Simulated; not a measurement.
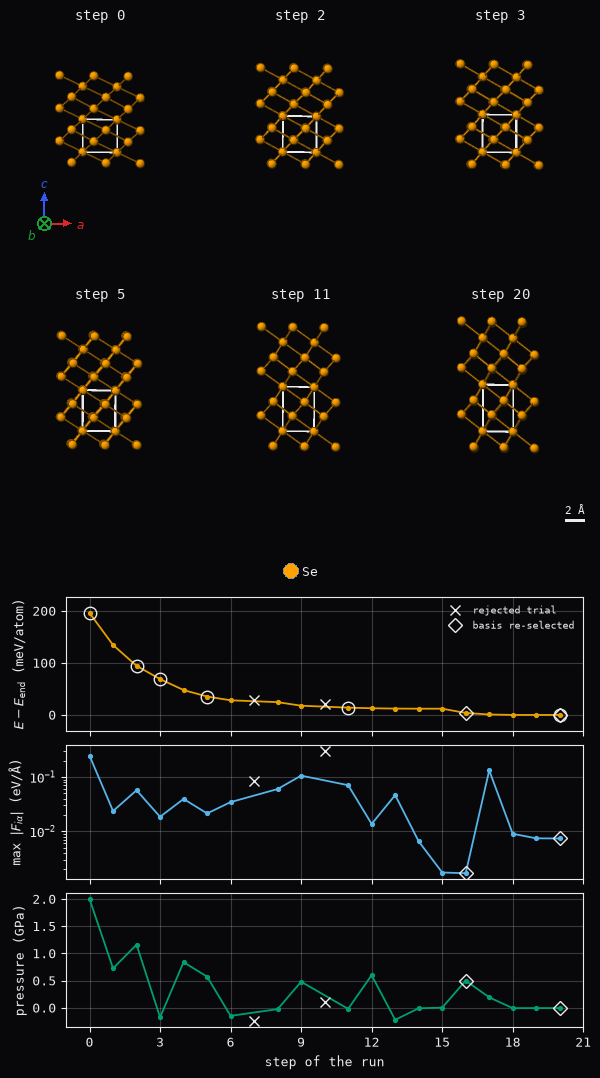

Frames of a relaxation of a crystal of Se (a generated structure, set up in C2/m), marked on the history of the run. Style: ball-and-stick. Shown: the cell of the calculation, repeated 1 × 1 × 2 with one cell outlined, along the b axis.

The start is a swapped structure.

Theory: DFT, PAW plane waves, r2SCAN.

Input file:
```yaml
crystal:
  lattice:
    - [0.0, 4.348974, 0.0]
    - [3.882843, -2.174487, 0.0]
    - [-0.119628, 0.0, -3.629051]
  atoms:
    - { symbol: Se, position: [0.324, 0.648, 0.325] }
    - { symbol: Se, position: [0.676, 0.352, 0.675] }
    - { symbol: Se, position: [0.0, 0.0, 0.0] }
  symmetry: { tolerance: 0.0003 }
kpoints:
  mp_grid: { grid: [5, 5, 5], shift: [0, 0, 0] }
magnetization:
  spin_polarized: false
scf:
  occupations: { method: fermi_dirac }
  lower_state_search: "off"
hamiltonian:
  pseudopotentials: { kind: paw }
  xc: r2scan
basis:
  ecutwfc: 500
  fft_grid_basis: typed
relax:
  max_steps: 60
  cell: { p_target: 0.0 }
output:
  forces: true
  stress: true
  eigenvalues: true
  bader: true
  populations: true
  elf: true
  write_potential: true
  volumetric_format: npy
  dos:
    e_range: [-12, 8]
    de: 0.05
    projected: { site_lists: { Se: [Se] } }
  write_density: true
checkpoint:
  read: saved_state
```

Run as
```bash
dft run input.yaml --threads 2 --pin off --max-ram 3584MiB --backend cpu --events-out ev --progress --plain --runs-dir out
```

What happens along the run?

Answer. The largest moves relative to the cell, 0.22 Å, are those of Se1 and Se2. Se2 goes along [1 2 −1]. Cell: a 4.349 → 3.836 Å (−11.8 %), b 4.450 → 3.991 Å (−10.3 %), c 3.631 → 5.167 Å (+42.3 %), α 91.6° → 92.5°, γ 119.2° → 118.7°. Volume +13.1 %. Among the contacts that change: Se1–Se2 2.976 → 3.168 Å, Se1–Se2 (another image) 2.786 → 2.600 Å, Se1–Se3 2.845 → 3.022 Å, Se1–Se3 (another image) 2.744 → 2.682 Å. Among the angles between lasting bonds that change: Se2–Se1–Se3 79.0° → 100.9°, Se2–Se1–Se2 102.6° → 95.1°. The space group stays C2/m (No. 12). The energy falls by 196 meV per atom in 16 accepted moves (20 points after the start). The largest force component goes from 0.25 to 0.0074 eV/Å. The pressure goes from 2.00 to 0.00 GPa. The line search rejected the trial steps at points 7, 10 of the run, counted from 0. At 2 points the geometry stayed and the basis and grid were re-selected for the new cell (energy shift of 8.2 meV per atom at most each time). Cost: 2.3 min on 2 threads of Arm Neoverse V2 (shared host), peak memory 0.56 GiB. Energy changes below include the shifts from bases selected anew. From step 0 to 2: Se atoms move most (0.03 Å), volume +3.6 %, energy −102 meV per atom. From step 2 to 3: volume +2.9 %, energy −25.5 meV per atom. From step 3 to 5: volume +0.9 %, energy −33.5 meV per atom. From step 5 to 11: Se atoms move most (0.16 Å), volume +3.7 %, energy −21.4 meV per atom. From step 11 to 20: Se atoms move most (0.06 Å), volume +1.3 %, energy −14.0 meV per atom.

```json
{"step": "0", "E − E(0), meV/atom": "0.00", "largest force component, eV/Å": "0.2476", "pressure, GPa": "2.00", "volume, Å³/atom": "20.427", "note": ""}
{"step": "1", "E − E(0), meV/atom": "-61.43", "largest force component, eV/Å": "0.0237", "pressure, GPa": "0.73", "volume, Å³/atom": "20.971", "note": ""}
{"step": "2", "E − E(0), meV/atom": "-101.51", "largest force component, eV/Å": "0.0571", "pressure, GPa": "1.16", "volume, Å³/atom": "21.165", "note": ""}
{"step": "3", "E − E(0), meV/atom": "-127.04", "largest force component, eV/Å": "0.0185", "pressure, GPa": "-0.17", "volume, Å³/atom": "21.787", "note": ""}
{"step": "4", "E − E(0), meV/atom": "-148.13", "largest force component, eV/Å": "0.0396", "pressure, GPa": "0.84", "volume, Å³/atom": "21.744", "note": ""}
{"step": "5", "E − E(0), meV/atom": "-160.57", "largest force component, eV/Å": "0.0214", "pressure, GPa": "0.57", "volume, Å³/atom": "21.988", "note": ""}
{"step": "6", "E − E(0), meV/atom": "-167.84", "largest force component, eV/Å": "0.0346", "pressure, GPa": "-0.15", "volume, Å³/atom": "22.310", "note": ""}
{"step": "7", "E − E(0), meV/atom": "-167.57", "largest force component, eV/Å": "0.0841", "pressure, GPa": "-0.25", "volume, Å³/atom": "22.349", "note": "rejected"}
{"step": "8", "E − E(0), meV/atom": "-171.38", "largest force component, eV/Å": "0.0602", "pressure, GPa": "-0.02", "volume, Å³/atom": "22.390", "note": ""}
{"step": "9", "E − E(0), meV/atom": "-178.23", "largest force component, eV/Å": "0.1064", "pressure, GPa": "0.48", "volume, Å³/atom": "22.537", "note": ""}
{"step": "10", "E − E(0), meV/atom": "-175.66", "largest force component, eV/Å": "0.3029", "pressure, GPa": "0.11", "volume, Å³/atom": "23.115", "note": "rejected"}
{"step": "11", "E − E(0), meV/atom": "-181.97", "largest force component, eV/Å": "0.0709", "pressure, GPa": "-0.02", "volume, Å³/atom": "22.798", "note": ""}
{"step": "12", "E − E(0), meV/atom": "-183.15", "largest force component, eV/Å": "0.0137", "pressure, GPa": "0.60", "volume, Å³/atom": "22.710", "note": ""}
{"step": "13", "E − E(0), meV/atom": "-183.78", "largest force component, eV/Å": "0.0466", "pressure, GPa": "-0.22", "volume, Å³/atom": "23.085", "note": ""}
{"step": "14", "E − E(0), meV/atom": "-184.00", "largest force component, eV/Å": "0.0065", "pressure, GPa": "-0.01", "volume, Å³/atom": "23.018", "note": ""}
{"step": "15", "E − E(0), meV/atom": "-184.01", "largest force component, eV/Å": "0.0017", "pressure, GPa": "0.00", "volume, Å³/atom": "23.014", "note": ""}
{"step": "16", "E − E(0), meV/atom": "-192.16", "largest force component, eV/Å": "0.0017", "pressure, GPa": "0.50", "volume, Å³/atom": "23.014", "note": "same geometry, new basis"}
{"step": "17", "E − E(0), meV/atom": "-195.11", "largest force component, eV/Å": "0.1329", "pressure, GPa": "0.19", "volume, Å³/atom": "23.162", "note": ""}
{"step": "18", "E − E(0), meV/atom": "-195.97", "largest force component, eV/Å": "0.0090", "pressure, GPa": "-0.01", "volume, Å³/atom": "23.095", "note": ""}
{"step": "19", "E − E(0), meV/atom": "-196.00", "largest force component, eV/Å": "0.0074", "pressure, GPa": "0.00", "volume, Å³/atom": "23.094", "note": ""}
{"step": "20", "E − E(0), meV/atom": "-196.01", "largest force component, eV/Å": "0.0074", "pressure, GPa": "0.00", "volume, Å³/atom": "23.094", "note": "same geometry, new basis"}
```
